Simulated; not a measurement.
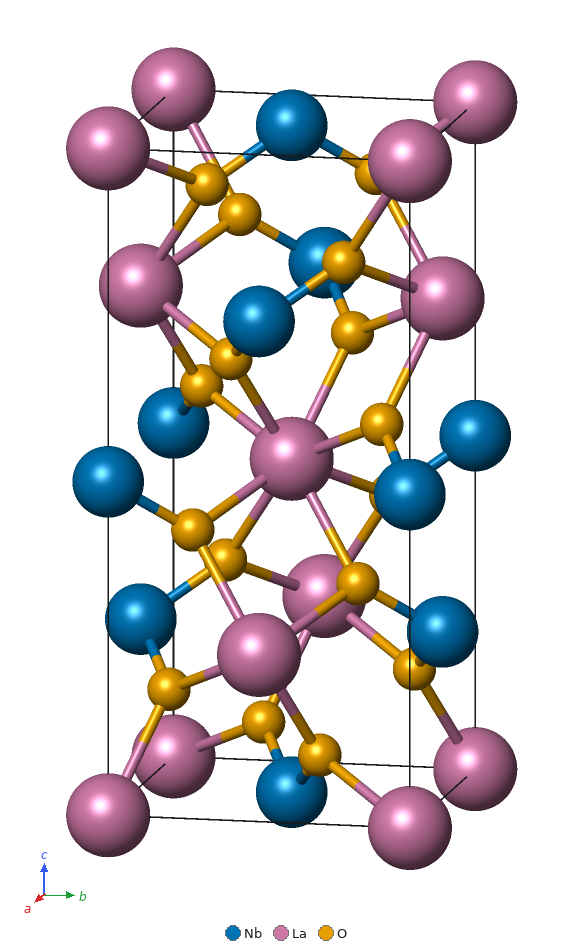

The figure gives a ball-and-stick picture of the atoms, viewed slightly off an axis. The wireframe shows the conventional unit cell.

The composition is LaNbO4.

What are the neighbours of O?

Answer. Each O has two La and one Nb.

Describe the bonded network.

Answer. The bonds build a three-dimensional framework.

The model was built from a structure type known for this compound. It was relaxed at fixed volume with the program, DFT PBE, scalar-relativistic, plane waves, PAW.

At this level of theory the cell isn't at rest (stretched, at -9 GPa), so its distances can differ from those at equilibrium, the more so the softer the solid.

Timing: the PBE fixed-volume relaxation behind this (12 atoms in its input) needed 39 s of wall time on 4 threads of Arm Neoverse V1, with a peak memory of 0.86 GiB. The host was shared, so the time is rough. The program was a development build.
